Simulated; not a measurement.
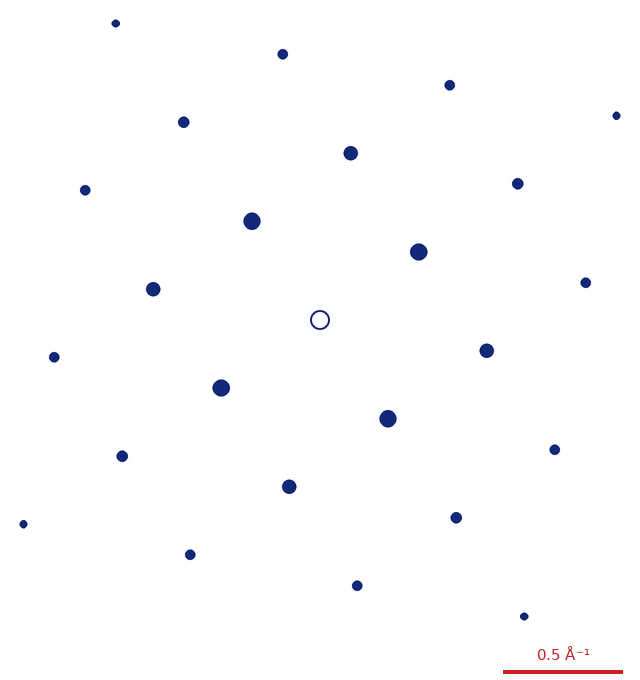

The pattern is a kinematic simulation for 100 kV electrons (no multiple scattering; isotropic B = 0.5 Å²).

Phase: Ni, space group Im-3m (No. 229), a = 2.794 Å. Structure: the input geometry of an electronic-structure calculation (not necessarily at equilibrium); the starting structure was generated, so it need not be a known form of this composition.

### Which low-index zone axis gives this pattern?

The spots form a square net with both shortest vectors at d = 1.98 Å, 90.0° apart. They index as 1 -1 0 and 1 1 0, so the zone axis is [001] (or an equivalent direction of <001>).

### Which reflections of this zone are missing, and why?

The lattice centring (I) removes all reflections that break h + k + l = 2n.

The PBE single point behind this took 2.3 s (wall time) on 2 threads (processor not recorded). The program was a development build.
